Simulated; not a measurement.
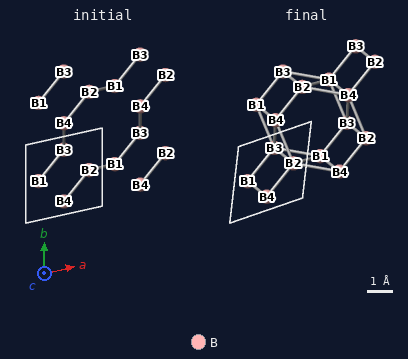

The structure of crystalline B (a generated structure, set up in Cmcm) (coarse preliminary run) before (left) and after (right) a relaxation, at one scale.

Style: ball-and-stick. Shown: the cell of the calculation, repeated 2 × 2 × 1 with one cell outlined, along the c axis.

The calculation used DFT PBE, scalar-relativistic, plane waves, PAW. (plane-wave cutoff 420 eV; k-point mesh 6 × 6 × 6; occupations gaussian; smearing width 0.1 eV; no spin polarisation; cell and atoms relaxed; force threshold 0.04 eV/Å; at most 70 steps)

Q: What changed between the two?

A: The energy falls by 481 meV per atom in 7 accepted moves (11 points after the start). Largest force component: 1.3 eV/Å at the start, 0.0024 eV/Å at the end. Pressure: −22.10 GPa at the start and −0.04 GPa at the end. The line search rejected the trial steps at points 5, 7 of the run, counted from 0. The SCF was repeated twice at an unchanged geometry on a basis and grid sized afresh for the cell, which shifted the energy by 0.1 meV per atom at most. The largest moves relative to the cell, 0.055 Å, are those of B1, B2, B3 and B4. B1 goes roughly along [1 −1 0]. The drawn cell changes as follows: a = b 3.178 → 3.130 Å (−1.5 %), c 3.315 → 2.982 Å (−10.0 %), γ 77.5° → 64.4°; the volume changes by −19.4 %. Among the contacts that change: B1–B4 2.123 → 1.797 Å, B1–B3 2.160 → 1.901 Å, B1–B2 1.974 → 1.871 Å, B1–B3 (another image) 1.638 → 1.735 Å. Bond angles that change, for instance: B2–B1–B2 114.3° → 105.7°, B2–B1–B3 115.2° → 119.2°. The space group stays Cmcm (No. 63).

Cost: the PBE cell relaxation behind this (4 atoms in its input) took 28 s (wall time) on one thread of Intel Xeon at 2.5 GHz (Skylake/Cascade Lake), with a peak memory of 0.33 GiB. The command was `dft run input.yaml --threads 1 --pin off --max-ram 2560MiB --backend cpu --events-out ev --progress --plain --runs-dir out`. The host was shared, so the time is rough. The program was a development build.
